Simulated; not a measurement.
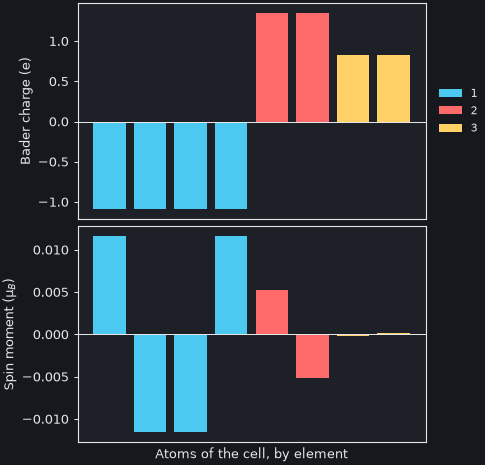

Bader charges of the atoms (positive: electrons lost), with their spin moments below.

The material is NaVSe2, space group R-3m (No. 166), 8 atoms in the cell, a structure borrowed from another compound.

DFT with PBE, PAW plane waves, U = 5.94 eV, J = 0.92 eV on V d, spin-polarised, 4×6×3 k mesh, 420 eV cutoff, Fermi-Dirac smearing of 0.1 eV.

Which number is which element?

1 is Se; 2 is V; 3 is Na. The Bader charges are V +1.35 e, Na +0.83 e and Se −1.09 e.

The structure was built from a prototype or by substitution, so it need not be a known phase. The atoms aren't at rest in this cell (largest force 0.7 eV/Å), so the relaxed material can differ. The cell is at 5 GPa in this functional.

Cost: the run behind this (8 atoms in its input) took 3.8 min on one thread (processor not recorded). The program was a development build.
